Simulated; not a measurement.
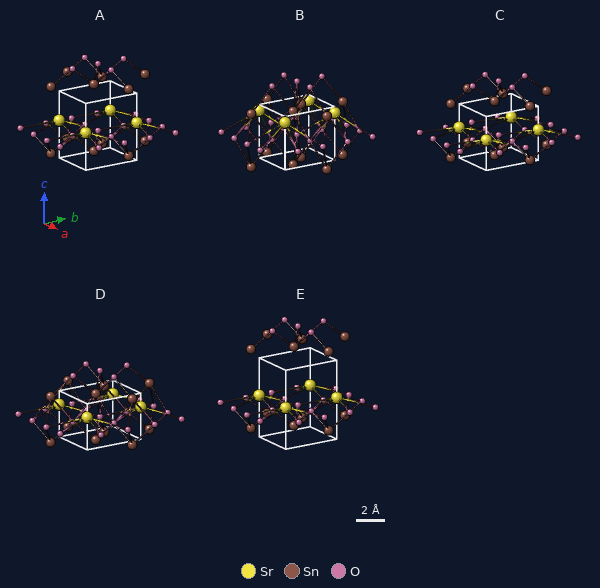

5 geometries from one relaxation of solid SrSn$_{2}$O$_{3}$ (a generated structure, set up in P6mm) (coarse preliminary run), in shuffled order. A ball-and-stick model of the cell of the calculation, seen slightly off an axis.

Theory: DFT PBE, scalar-relativistic, plane waves, PAW. (plane-wave cutoff 420 eV; k-point mesh 6 × 6 × 4; occupations gaussian; smearing width 0.1 eV; no spin polarisation; cell and atoms relaxed; force threshold 0.04 eV/Å; at most 70 steps)

### Order the frames from highest to lowest energy.

B, D, C, A, E. They are steps 0, 5, 9, 18, 29, at +5.427 eV per cell of the calculation, +2.623 eV per cell of the calculation, +0.955 eV per cell of the calculation, +0.196 eV per cell of the calculation relative to the last. Over 23 accepted moves (29 points after the start) the energy falls by 5.427 eV per cell of the calculation. Largest force component: 0.84 eV/Å at the start, 0.017 eV/Å at the end. The pressure goes from −3.18 to 0.10 GPa. The line search rejected the trial steps at points 13, 24 of the run, counted from 0. The SCF was repeated 4 times at an unchanged geometry on a basis and grid sized afresh for the cell, which shifted the energy by 0.233 eV per cell of the calculation at most. The largest move relative to the cell is that of the Sr atom, 2.11 Å along −c. Largest moves by element: Sr 2.11 Å, Sn 1.41 Å, O 0.24 Å. The drawn cell changes as follows: a = b 5.579 → 5.722 Å (+2.6 %), c 3.919 → 5.806 Å (+48.1 %); the volume changes by +55.8 %. Some distances before and after: O–Sn 2.547 → 4.859 Å, Sn–Sr 3.234 → 5.148 Å, O–Sn 2.526 → 2.063 Å, O–Sr 3.258 → 2.928 Å. Among the angles between lasting bonds that change: Sn–O–Sn 79.2° → 106.4°, O–Sn–O 67.1° → 87.8°. The space group stays P6mm (No. 183). The run took 9.4 min on 1 thread of AMD EPYC (Zen 3), on a shared host, peak memory 0.44 GiB.
